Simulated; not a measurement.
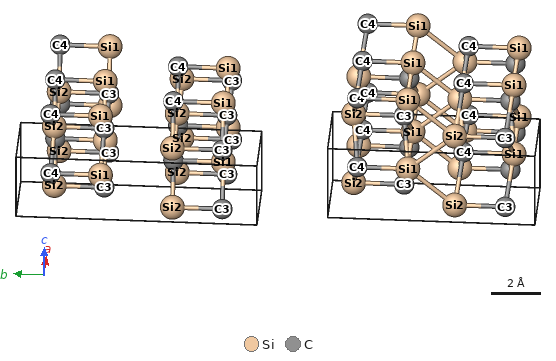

Two geometries of crystalline SiC (built on the TlCl-63 type type), drawn at one scale. One is the start of a relaxation, the other its converged end. Style: ball-and-stick. Shown: the conventional cell (2 times the calculation's cell), repeated 2 × 1 × 2 with one cell outlined, from a free direction. Lengths and directions refer to the drawn axes.

Level of theory: DFT, PBEsol, plane waves, PAW. (plane-wave cutoff 420 eV; k-point mesh 8 × 8 × 6; occupations fermi dirac; smearing width 0.03 eV; no spin polarisation; cell and atoms relaxed; force threshold 0.01 eV/Å; at most 120 steps)

### Which one is relaxed?

The left one is the relaxed one. The largest moves relative to the cell, 0.36 Å, are those of Si1 and Si2. Si2 goes along −b. C stays in place. Cell: a 2.967 → 2.776 Å (−6.4 %), b 8.489 → 9.869 Å (+16.3 %), c 3.276 → 2.808 Å (−14.3 %). Volume −6.7 %. Among the contacts that change: Si1–Si2 2.525 → 3.266 Å, Si1–Si1 3.276 → 2.808 Å, Si1–Si2 (another image) 3.207 → 2.800 Å, Si1–C3 2.225 → 1.975 Å. Bond angles that change, for instance: Si2–C4–Si2 166.7° → 176.7°, C4–Si2–C4 166.7° → 176.7°, C3–Si2–C4 83.4° → 91.6°. The space group stays Cmcm (No. 63). The energy falls by 547 meV per atom in 12 accepted moves (15 points after the start). The largest force component goes from 2.4 to 0.00023 eV/Å. Pressure: −22.36 GPa at the start and 0.00 GPa at the end. At 3 points the geometry stayed and the basis and grid were re-selected for the new cell (energy shift of 4.8 meV per atom at most each time).

Time and hardware: the PBEsol relaxation behind this (4 atoms in its input) took 13 s (wall time) on 2 threads of AMD EPYC 7R13 (Zen 3), with a peak memory of 0.56 GiB. Command: `dft run input.yaml --threads 2 --pin off --max-ram 20275MiB --backend cpu --events-out ev --progress --plain --runs-dir out`. The host was shared, and the program was a development build.
